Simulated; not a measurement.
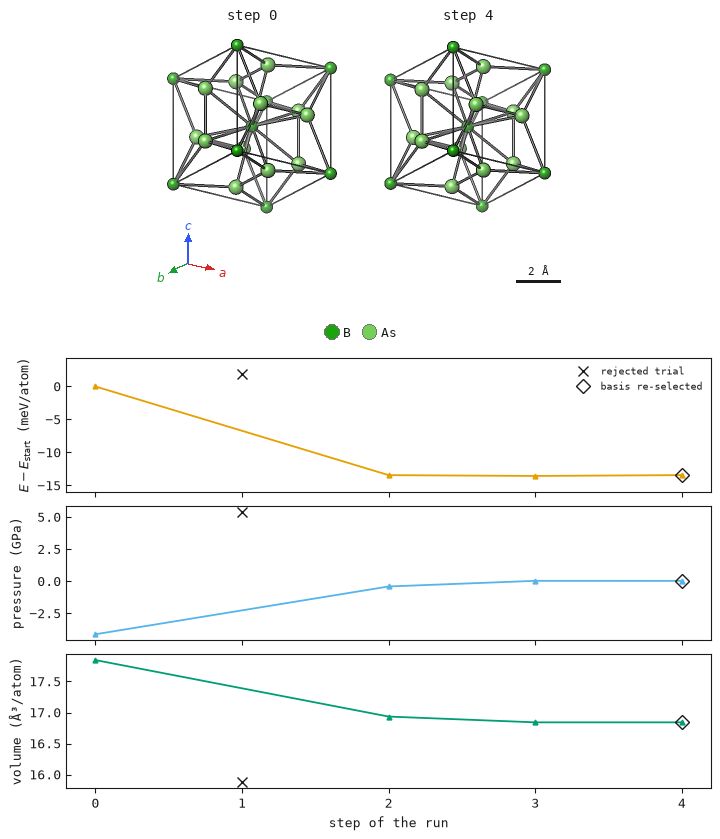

First and last geometry of a relaxation of a crystal of BAs$_{3}$ (built on the A15_223 type) (coarse preliminary run), with the history of the run. The picture is a ball-and-stick view of the cell of the calculation, seen from a free direction.

Case: A15 type (Pm-3n, No. 223).

These are results of DFT r2SCAN, scalar-relativistic, plane waves, PAW, not measurements. Set-up: plane-wave cutoff 500 eV; k-point mesh 4 × 4 × 4; occupations gaussian; smearing width 0.1 eV; no spin polarisation; cell and atoms relaxed; force threshold 0.04 eV/Å; at most 70 steps.

Did the run converge, and what did it change?

Answer. It converged. The energy falls by 13.4 meV per atom in 2 accepted moves (4 points after the start). All forces vanish by symmetry, so only the cell relaxes. The pressure goes from −4.12 to 0.03 GPa. The line search rejected the trial step at point 1 of the run, counted from 0. The SCF was repeated once at an unchanged geometry on a basis and grid sized afresh for the cell, which shifted the energy by 0.1 meV per atom at most. The atoms keep their places relative to the cell (all moves are under 0.005 Å). The volume changes by −5.6 %, with a = b = c 5.226 → 5.127 Å (−1.9 %). Some distances before and after: As–B 2.922 → 2.866 Å, As–As 2.613 → 2.563 Å. The space group stays Pm-3n (No. 223).

```csv
step,"E − E(0), meV/atom","pressure, GPa","volume, Å³/atom",note
0,0.00,-4.12,17.845,
1,1.88,5.40,15.875,rejected
2,-13.43,-0.40,16.935,
3,-13.55,0.04,16.842,
4,-13.43,0.03,16.842,"same geometry, new basis"
```

Cost: the r2SCAN cell relaxation behind this (8 atoms in its input) took 60 s of wall time on one thread of Arm Neoverse V2, with a peak memory of 0.69 GiB. Command: `dft run input.yaml --threads 1 --pin off --max-ram 2560MiB --backend cpu --events-out ev --progress --plain --runs-dir out`. The host was shared with other jobs. The program was a development build.
